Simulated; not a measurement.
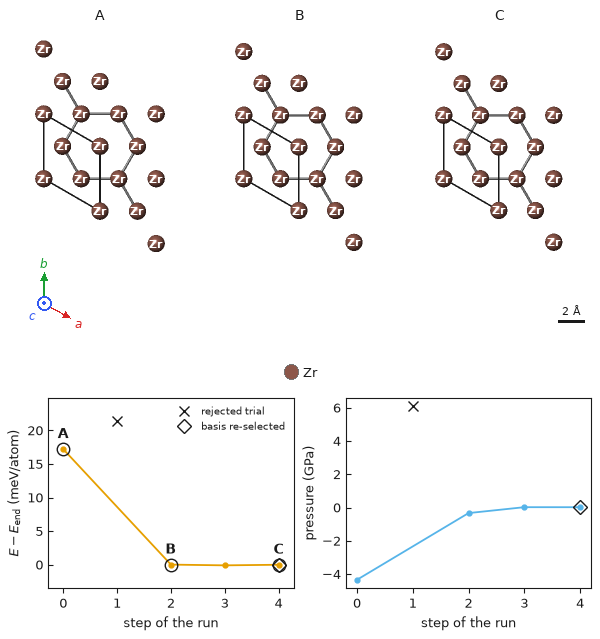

Frames of a relaxation of solid Zr (a generated structure, set up in P6/mmm), marked on the history of the run. The picture is a ball-and-stick view of the cell of the calculation, repeated 2 × 2 × 1 with one cell outlined, seen along the c axis.

Phase: omega (AlB2-type).

Computed with DFT, PBEsol, plane waves (420 eV) with PAW, scalar-relativistic. (plane-wave cutoff 420 eV; k-point mesh 7 × 7 × 10; occupations fermi dirac; smearing width 0.1 eV; no spin polarisation; cell and atoms relaxed; force threshold 0.01 eV/Å; at most 60 steps)

What happens along the run?

Answer. The atoms keep their places relative to the cell (all moves are under 0.005 Å). The volume changes by −4.6 %, with a = b 5.086 → 4.976 Å (−2.2 %), c 3.118 → 3.107 Å (−0.3 %). Some distances before and after: Zr–Zr 2.936 → 2.873 Å, Zr–Zr 3.325 → 3.266 Å, Zr–Zr 3.118 → 3.107 Å. The space group stays P6/mmm (No. 191). After 2 accepted moves (4 points after the start) the energy has fallen by 17.2 meV per atom. All forces vanish by symmetry, so only the cell relaxes. Pressure: −4.34 GPa at the start and 0.02 GPa at the end. The line search rejected the trial step at point 1 of the run, counted from 0. The SCF was repeated once at an unchanged geometry on a basis and grid sized afresh for the cell, which shifted the energy by 0.1 meV per atom at most. The program noted that a PAW file was made for another functional than the run's. Energy changes below include the shifts from bases selected anew. From step 0 to 2: volume −4.3 %, energy −17.2 meV per atom. From step 2 to 4: volume −0.4 %, energy 0.0 meV per atom.

```csv
step,"E − E(0), meV/atom","pressure, GPa","volume, Å³/atom",note
0,0.00,-4.34,23.281,
1,4.21,6.08,21.041,rejected
2,-17.20,-0.33,22.290,
3,-17.31,0.03,22.211,
4,-17.22,0.02,22.211,"same geometry, new basis"
```

Cost: the PBEsol relaxation behind this (3 atoms in its input) took 12 s (wall time) on 2 threads of Arm Neoverse V1. The host was shared, and the program was a development build.
